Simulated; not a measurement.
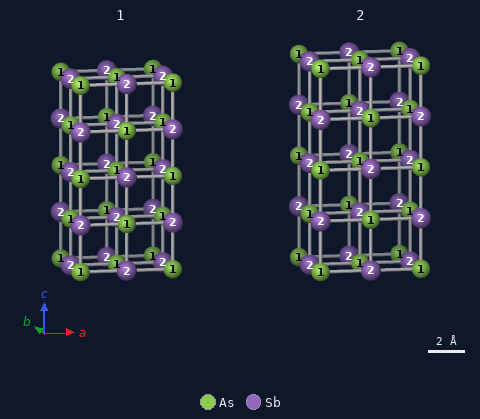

Two geometries of crystalline SbAs (a generated structure, set up in Fm-3m), drawn at one scale. One is the start of a relaxation, the other its converged end. A ball-and-stick model of the conventional cell (4 times the calculation's cell), repeated 1 × 1 × 2 with one cell outlined, seen slightly off an axis. Lengths and directions refer to the drawn axes.

The calculation used DFT, PBE, PAW with the program's default frozen-core files, scalar-relativistic. (plane-wave cutoff 420 eV; k-point mesh 13 × 13 × 13; occupations fermi dirac; smearing width 0.03 eV; no spin polarisation; cell and atoms relaxed; force threshold 0.005 eV/Å; at most 80 steps)

Q: Which of the two is the end point?

A: Structure 2 is the relaxed one. Case: cell and atoms relaxed from a first guess. The energy falls by 418 meV per atom in 5 accepted moves (7 points after the start). All forces vanish by symmetry, so only the cell relaxes. The pressure goes from 30.06 to 0.02 GPa. The SCF was repeated twice at an unchanged geometry on a basis and grid sized afresh for the cell, which shifted the energy by 2.7 meV per atom at most. The atoms keep their places relative to the cell (all moves are under 0.005 Å). The drawn cell changes as follows: a = b = c 5.371 → 5.850 Å (+8.9 %); the volume changes by +29.2 %. Among the contacts that change: As1–Sb2 2.686 → 2.925 Å. The space group stays Fm-3m (No. 225).

The run behind this (2 atoms in its input) needed 19 s on one thread of Intel Xeon Platinum 8488C (Sapphire Rapids), with a peak memory of 0.47 GiB. Launch command: `dft run input.yaml --threads 1 --pin off --max-ram 2048MiB --backend cpu --events-out ev --progress --plain --runs-dir out`. The host was shared with other jobs. The program was a development build.
